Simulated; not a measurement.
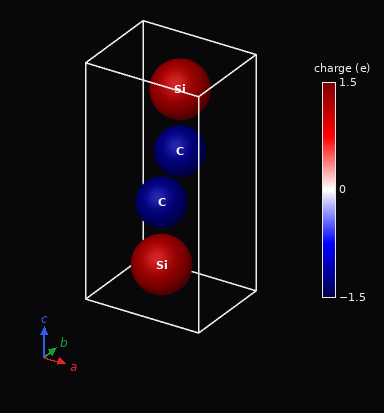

A spheres-only rendering, viewed slightly off an axis. The simulation cell is drawn as a box. The atoms of this SiC cell are coloured by their Bader charge.

Results below were computed with an electronic-structure code, DFT, PAW plane waves, HSE06; the settings were a kinetic-energy cutoff of 420 eV, a 3×3×2 sampling of the Brillouin zone, Fermi-Dirac smearing of 0.1 eV, no spin polarisation. The pressure of the cell is 37 GPa.

**Summarise the charge transfer.**

Most positive: Si; most negative: C. Charges: about Si +1.2 e; C -1.2 e.

Provenance: a generated cell, made by putting these elements into a known structure type (the compound may or may not exist in this form); not relaxed. An electronic-structure calculation with the program was run on it.

At this level of theory the cell isn't at rest (compressed, at 37 GPa and force components up to 20.5 eV/Å), so its distances can differ from those at equilibrium, the more so the softer the solid.

The run behind this (4 atoms in its input) took 39 s of wall time on 2 threads (processor not recorded). The program was a development build.
